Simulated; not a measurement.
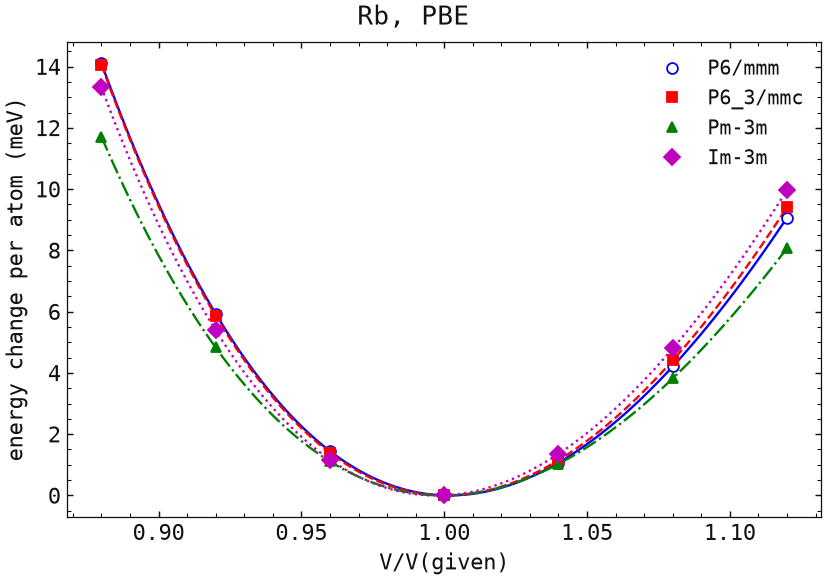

The picture above shows the energy change per atom against V/V(given), with one curve for each structure, for Rb. Each energy curve has its own zero, so the curves don't rank the structures.

Method: plane-wave DFT, scalar-relativistic PAW made under PBE with cores redone for the functional, no dispersion; the given relaxed cell is scaled uniformly, energy at zero smearing counts from the unscaled cell, pressure at the given Fermi-Dirac smearing is positive in compression. Level: PBE, no spin polarisation.

```csv
setting,value
wave cutoff,420 eV
smearing width,0.1 eV
```

Settings that differ: P6/mmm: k mesh 5×5×8; P6_3/mmc: k mesh 12×12×7; Pm-3m: k mesh 11×11×11; Im-3m: k mesh 13×13×13; V(given) differs: P6/mmm 91.64 Å³/atom, P6_3/mmc 91.32 Å³/atom, Pm-3m 98.94 Å³/atom, Im-3m 91.23 Å³/atom.

The computed values:

P6/mmm:
```csv
V/V(given),energy change per atom (meV)
0.88,14.11
0.92,5.93
0.96,1.45
1.00,0.00
1.04,1.07
1.08,4.21
1.12,9.07
```

P6_3/mmc:
```csv
V/V(given),energy change per atom (meV)
0.88,14.06
0.92,5.86
0.96,1.39
1.00,0.00
1.04,1.15
1.08,4.41
1.12,9.41
```

Pm-3m:
```csv
V/V(given),energy change per atom (meV)
0.88,11.71
0.92,4.83
0.96,1.11
1.00,0.00
1.04,1.03
1.08,3.82
1.12,8.07
```

Im-3m:
```csv
V/V(given),energy change per atom (meV)
0.88,13.32
0.92,5.39
0.96,1.17
1.00,0.00
1.04,1.36
1.08,4.80
1.12,9.97
```

Timing: 28 timed runs behind this (PBE equation of state) needed 3.2 to 14 s of wall time each (median 6.3 s), on one thread (processor not recorded). The program was a development build.
